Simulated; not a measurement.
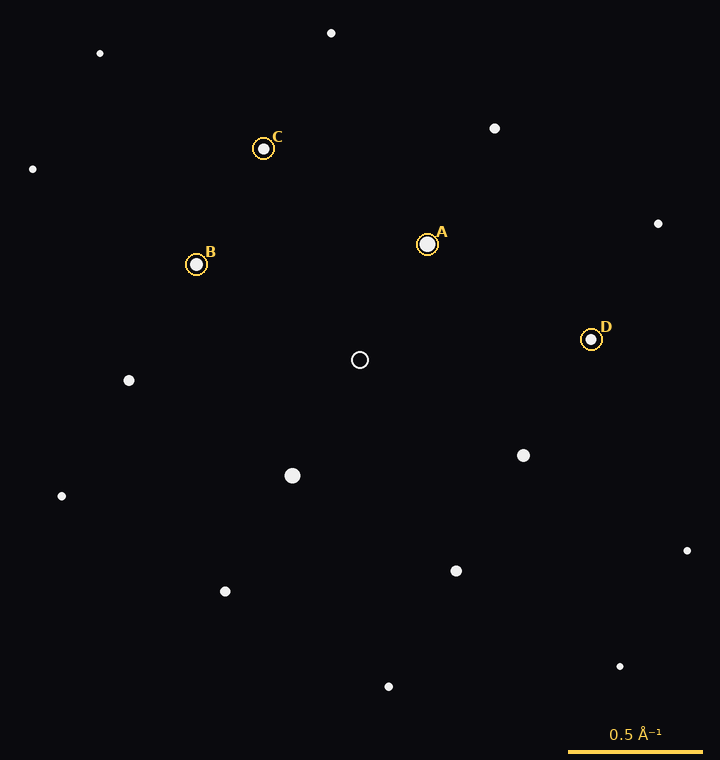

Kinematic zone-axis pattern, calculated for 80 keV electrons with B = 1 Å². The zone axis points towards the electron source and the pattern is seen from the source side.

Crystal: Co, space group Im-3m (No. 229), a = 2.82 Å. Structure: the end point of a relaxation with the program, DFT, BLYP, plane waves (420 eV) with PAW, scalar-relativistic; the starting structure was generated, so it need not be a known form of this composition.

Spot A is indexed -1 1 0 and spot B 0 0 2.

**Index the other marked spots.**

C = A + B = -1 1 2 (d = 1.150 Å). D = A − B = -1 1 -2 (d = 1.150 Å).

**Which zone axis is this?**

The cross product of A and B is parallel to [110]; every spot obeys hu + kv + lw = 0.

**What are the spacings of A and B and the angle between them?**

d(A) = 1.991 Å, d(B) = 1.408 Å, and the angle is 90.0°.

Timing: the BLYP relaxation behind this (2 atoms in its input) needed 5.8 s (wall time) on 2 threads of Arm Neoverse V1. The host was shared with other jobs. The program was a development build.
